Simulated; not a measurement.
Mg3ZnO4

```yaml
crystal:
  lattice:
    - [-4.23169, -4.23169, 0.00000]
    - [-4.22736, -0.00433, -4.22630]
    - [-0.00433, -4.22736, -4.22630]
  atoms:
    - { symbol: Zn, position: [0.50000, 0.50000, 0.50000] }
    - { symbol: Zn, position: [0.00000, 0.50000, 0.50000] }
    - { symbol: Mg, position: [0.50000, 0.00000, 0.50000] }
    - { symbol: Mg, position: [0.00000, 0.00000, 0.50000] }
    - { symbol: Mg, position: [0.50000, 0.50000, 0.00000] }
    - { symbol: Mg, position: [0.00000, 0.50000, 0.00000] }
    - { symbol: Mg, position: [0.50000, 0.00000, 0.00000] }
    - { symbol: Mg, position: [0.00000, 0.00000, 0.00000] }
    - { symbol: O, position: [0.25263, 0.24737, 0.24737] }
    - { symbol: O, position: [0.75263, 0.24737, 0.24737] }
    - { symbol: O, position: [0.25000, 0.75448, 0.24552] }
    - { symbol: O, position: [0.75000, 0.75448, 0.24552] }
    - { symbol: O, position: [0.25000, 0.24552, 0.75448] }
    - { symbol: O, position: [0.75000, 0.24552, 0.75448] }
    - { symbol: O, position: [0.24737, 0.75263, 0.75263] }
    - { symbol: O, position: [0.74737, 0.75263, 0.75263] }
```

Space group Cmmm; a generated structure, not necessarily the stable one.

All numbers below come from DFT PBEsol, scalar-relativistic, plane waves, PAW.

In a PAW calculation such maps are meaningful between the atoms, not at the nuclei.

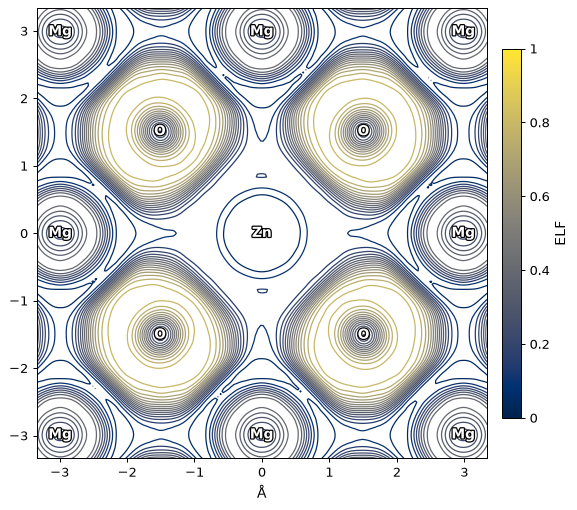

Figure 1. Electron localisation function on the (101) plane of the calculation cell.

> Describe what can be read from this map.

Atoms in the plane: Zn, Mg and O.
Mg–O (2.11 Å): the ELF peaks at about 0.85 in the valence shell of O, 0.6 Å from its nucleus, and is about 0.35 at the midpoint: a largely ionic contact.
Zn–O (2.14 Å): the ELF peaks at about 0.80 in the valence shell of O, 0.6 Å from its nucleus, and is about 0.20 at the midpoint; no localised pair shows between them.

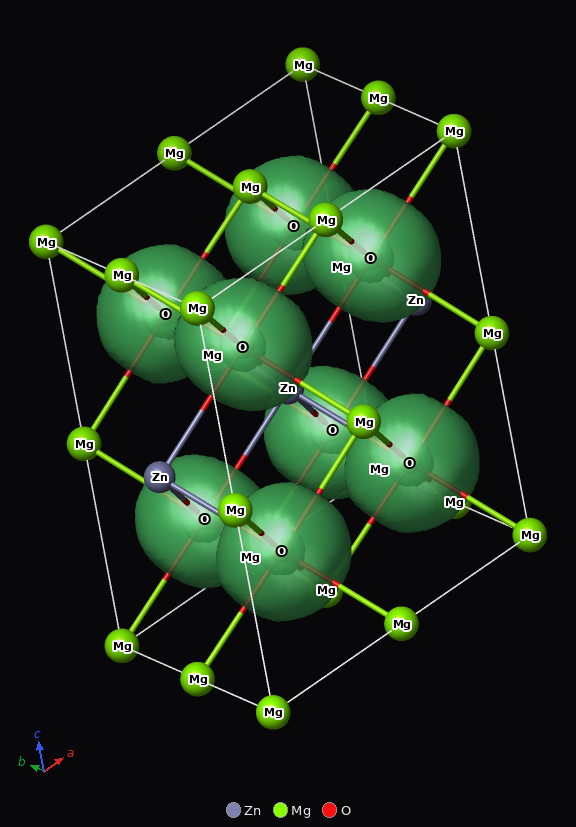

Figure 2. Isosurface of the electron localisation function at 0.65 (green), seen slightly off an axis. Core shells and regions of very low density are left out. Sticks mark near contacts.

> Where are the electrons localised?

The ELF exceeds this value in eight regions wrapped around O (the valence shell of each), counted in one cell of 16 atoms. Regions shared between cells count once.


Mg–O (2.09 Å): the ELF peaks at about 0.85 in the valence shell of O, 0.6 Å from its nucleus, and is about 0.30 at the midpoint: an ionic contact with no shared pair. Zn–O (2.13 Å): the ELF peaks at about 0.80 in the valence shell of O, 0.6 Å from its nucleus, and is about 0.20 at the midpoint: no shared electron pair shows on this line.

> Does the calculation make it a metal, or give it a gap?

It is gapped, with a Kohn–Sham gap of 3.3 eV at the computed k-points (the band edges may lie off the mesh, which would make the gap smaller).

Run time: the PBEsol cell relaxation behind this (16 atoms in its input) needed 38 s (wall time) on 4 threads of Arm Neoverse V2, with a peak memory of 0.86 GiB. The command was `dft run input.yaml --threads 4 --pin off --max-ram 10240MiB --backend cpu --events-out ev --progress --plain --runs-dir out`. The host was shared, so the time is rough. The program was a development build.
